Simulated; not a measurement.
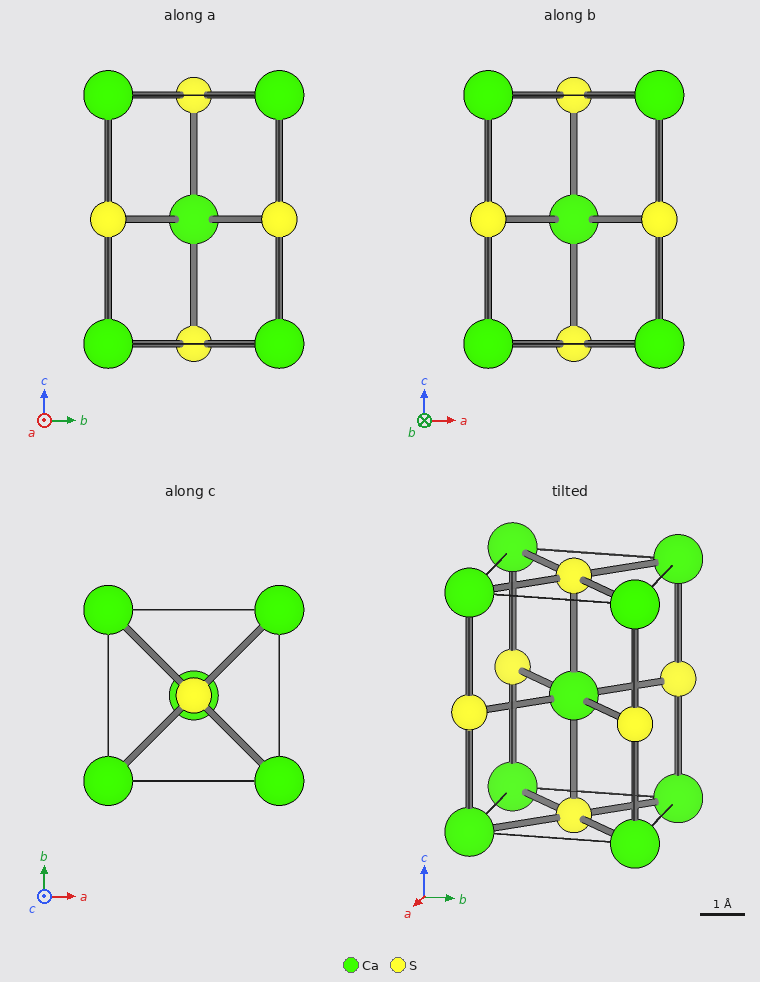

We look at a ball-and-stick model of the crystal along the a axis, along the b axis, along the c axis and slightly off an axis. One conventional unit cell is framed, with atoms on its boundary repeated.

Lattice parameters: a = 3.9471 Å, b = 3.9471 Å, c = 5.7366 Å, α = 90.000°, β = 90.000°, γ = 90.000°.

Q: Transcribe the picture into a CIF with its space group and independent sites.

A:
```cif
data_structure
_symmetry_space_group_name_H-M 'I 4/m m m'
_symmetry_Int_Tables_number 139
_cell_length_a 3.9471
_cell_length_b 3.9471
_cell_length_c 5.7366
_cell_angle_alpha 90.000
_cell_angle_beta 90.000
_cell_angle_gamma 90.000
_cell_volume 89.37
loop_
_atom_site_label
_atom_site_type_symbol
_atom_site_symmetry_multiplicity
_atom_site_Wyckoff_symbol
_atom_site_fract_x
_atom_site_fract_y
_atom_site_fract_z
_atom_site_occupancy
Ca1 Ca 2 a 0.0000 0.0000 0.0000 1
S1 S 2 b 0.5000 0.5000 0.0000 1
```

It goes back to a structure type filled with these elements by a generator (whether the compound takes this form wasn't checked). Earlier steps of the study may have refined or changed the cell and positions. The program was used for an electronic-structure calculation on it.

Cost: the run behind this (2 atoms in its input) took 53 s of wall time on 2 threads (processor not recorded). The command was `dft run input.yaml --threads 2 --pin off --max-ram 2211MiB --backend cpu --events-out ev --progress --plain --runs-dir out`. The program was a development build.
